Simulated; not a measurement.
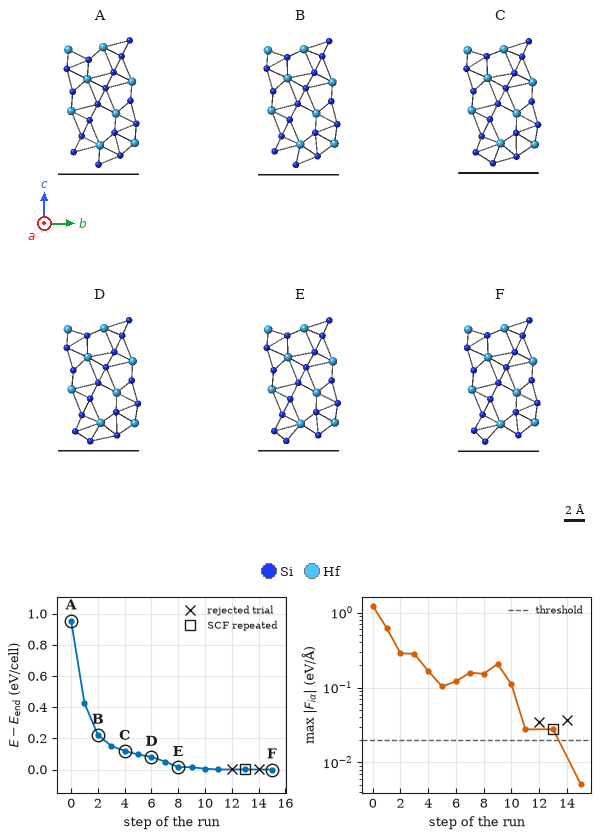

Frames of a relaxation of a slab of composition HfSi$_{2}$ (cut from the Cmcm phase), marked on the history of the run. Style: ball-and-stick. Shown: the cell of the calculation, outlined in the plane, without the vacuum (origin shifted), along the a axis.

The slab is the (0 2 1) face of HfSi2.

Method: DFT PBE, scalar-relativistic, plane waves, PAW.

Input
```yaml
crystal:
  lattice:
    - [3.6826381087, 0.0, 0.0]
    - [-1.8413190543, 8.1625312873, 0.0]
    - [0.0, 0.0, 27.7265484176]
  atoms:
    - { symbol: Si, position: [0.9817810182, 0.9635620364, 0.2704988694] }
    - { symbol: Si, position: [0.1186948848, 0.2373897696, 0.3038897498] }
    - { symbol: Si, position: [0.325118482, 0.6502369639, 0.3167565303] }
    - { symbol: Hf, position: [0.491080394, 0.9821607879, 0.3415704104] }
    - { symbol: Hf, position: [0.709871412, 0.4197428241, 0.3507854693] }
    - { symbol: Si, position: [0.875833324, 0.7516666481, 0.3755993493] }
    - { symbol: Si, position: [0.0822569212, 0.1645138424, 0.3884661298] }
    - { symbol: Si, position: [0.2191707878, 0.4383415756, 0.4218570103] }
    - { symbol: Si, position: [0.425594385, 0.8511887699, 0.4347237908] }
    - { symbol: Hf, position: [0.591556297, 0.183112594, 0.4595376708] }
    - { symbol: Hf, position: [0.810347315, 0.6206946301, 0.4687527297] }
    - { symbol: Si, position: [0.976309227, 0.9526184541, 0.4935666098] }
    - { symbol: Si, position: [0.1827328242, 0.3654656484, 0.5064333902] }
    - { symbol: Si, position: [0.3196466908, 0.6392933816, 0.5398242707] }
    - { symbol: Si, position: [0.526070288, 0.052140576, 0.5526910512] }
    - { symbol: Hf, position: [0.6920322, 0.3840644, 0.5775049312] }
    - { symbol: Hf, position: [0.910823218, 0.8216464361, 0.5867199901] }
    - { symbol: Si, position: [0.07678513, 0.1535702601, 0.6115338702] }
    - { symbol: Si, position: [0.2832087272, 0.5664174544, 0.6244006507] }
    - { symbol: Si, position: [0.4201225938, 0.8402451876, 0.6577915311] }
    - { symbol: Si, position: [0.626546191, 0.253092382, 0.6706583116] }
    - { symbol: Hf, position: [0.792508103, 0.585016206, 0.6954721916] }
    - { symbol: Hf, position: [0.011299121, 0.0225982421, 0.7046872505] }
    - { symbol: Si, position: [0.177261033, 0.3545220661, 0.7295011306] }
basis:
  ecutwfc: 420
kpoints:
  mp_grid: { grid: [10, 5, 1] }
hamiltonian:
  xc: pbe
scf:
  occupations: { method: gaussian, width: 0.1 }
output:
  forces: true
  eigenvalues: true
  write_density: true
  write_potential: true
  elf: true
  volumetric_format: npy
relax:
  adjacent_minimum: "off"
  f_tol: 0.02
  max_steps: 60
efield:
  axis: 3
  dipole_correction: true
  ramp_width: 0.04
```

Run as
```bash
dft run input.yaml --threads 8 --pin off --max-ram 15360MiB --backend cpu --events-out ev --progress --plain --runs-dir out
```

Q: Describe the path.

A: The energy falls by 0.956 eV per cell of the calculation in 12 accepted moves (15 points after the start). Largest force component: 1.2 eV/Å at the start, 0.0051 eV/Å at the end. The line search rejected the trial steps at points 12, 14 of the run, counted from 0. 1 step only repeated the SCF at the same geometry. The atom that moves furthest relative to the structure's centre is Si1 (1.39 Å at 81° to the normal (+c side)). By element the largest moves are Si 1.39 Å, Hf 0.26 Å. The lattice vectors keep their values. Among the contacts that change: Si1–Si2 2.419 → 3.477 Å, Si1–Si3 3.402 → 2.439 Å, Si1–Si6 3.389 → 2.772 Å, Si1–Hf4 2.701 → 3.022 Å. Among the angles between lasting bonds that change: Si20–Hf23–Si21 131.1° → 147.8°, Si18–Hf23–Si20 76.5° → 90.5°, Si18–Hf23–Si20 76.5° → 90.5°. The run took 28 min on 8 threads of Arm Neoverse V1 (shared host), peak memory 6.1 GiB. From step 0 to 2: Si20 moves most (0.30 Å), energy −0.733 eV per cell of the calculation. From step 2 to 4: Si1 moves most (0.35 Å), energy −0.103 eV per cell of the calculation. From step 4 to 6: Si1 moves most (0.30 Å), energy −38.4 meV per cell of the calculation. From step 6 to 8: Si1 moves most (0.39 Å), energy −65.6 meV per cell of the calculation. From step 8 to 15: Si1 moves most (0.15 Å), energy −15.2 meV per cell of the calculation.
